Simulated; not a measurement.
System: CeTe, space group Fm-3m, 4 atoms in the cell, rocksalt type.

```yaml
crystal:
  lattice:
    - [0.00000, 3.17300, 3.17300]
    - [3.17300, 0.00000, 3.17300]
    - [6.34600, 6.34600, 0.00000]
  atoms:
    - { symbol: Ce, position: [0.50000, 0.50000, 0.25000] }
    - { symbol: Te, position: [0.00000, 0.00000, 0.00000] }
    - { symbol: Ce, position: [0.50000, 0.50000, 0.75000] }
    - { symbol: Te, position: [0.00000, 0.00000, 0.50000] }
```

DFT PBE+U, scalar-relativistic, plane waves, PAW, Ueff = 7 eV on Ce f, spin-polarised, 5×5×5 k mesh, 420 eV cutoff, Gaussian smearing of 0.05 eV.

How will the Ce f shell be filled?

Counting eigenvalues over 0.6 as filled, Ce (atom A) has 1 filled f state (f¹), 1 up and 0 down; the eigenvalues sum to 1.1; Ce (atom B) has 1 filled f state (f¹), 0 up and 1 down; the eigenvalues sum to 1.1.

The run may have settled in a state above the lowest, so this need not be the ground state. Start of the run: from atoms, default search. Such runs often end in metastable states, so this need not be the lowest one.

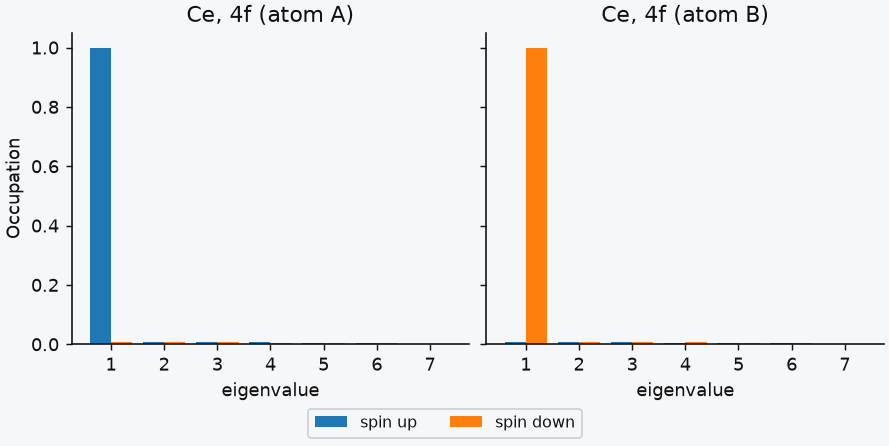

Eigenvalues of the local occupation matrix of the f shell, one panel for each unlike atom (Löwdin-orthogonalised atomic projectors).

Timing: the run behind this (4 atoms in its input) needed 19 s of wall time on 4 threads of Arm Neoverse V2, with a peak memory of 0.77 GiB. Command: `dft run input.yaml --threads 4 --pin off --max-ram 6144MiB --backend cpu --events-out ev --progress --plain --runs-dir out`. The host was shared with other jobs. The program was a development build.
